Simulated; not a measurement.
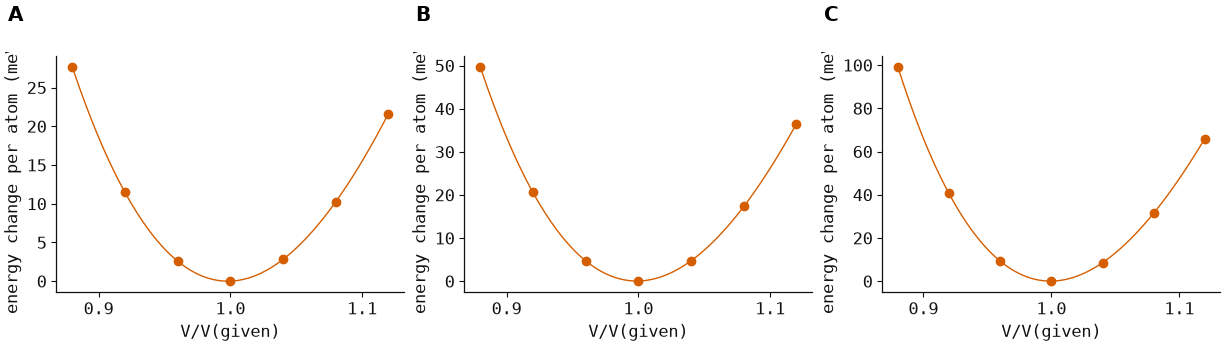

Each panel shows the energy change per atom against V/V(given) for one of these solids: Ba, Im-3m (No. 229), 67.1 Å³/atom; Be, Fm-3m (No. 225), 8.1 Å³/atom; Si, Fd-3m (No. 227), 20.7 Å³/atom.

Calculation: plane-wave DFT, scalar-relativistic PAW made under PBE with cores redone for the functional, no dispersion; the given relaxed cell is scaled uniformly, energy at zero smearing counts from the unscaled cell, pressure at the given Fermi-Dirac smearing is positive in compression. Level: revPBE, no spin polarisation.

Q: Which panel belongs to which solid?

A: A is Ba (energy change per atom from 0.00 meV to 27.68 meV, V0 66.98 Å³/atom, B0 8.08 GPa); B is Be (energy change per atom from 0.00 meV to 49.70 meV, V0 8.052 Å³/atom, B0 117 GPa); C is Si (energy change per atom from 0.00 meV to 99.20 meV, V0 20.73 Å³/atom, B0 85.8 GPa).

Time and hardware: 21 timed runs behind this (revPBE equation of state) took 0.45 to 2.4 s of wall time each (median 0.62 s), on 2 to 4 threads (processor not recorded). The program was a development build.
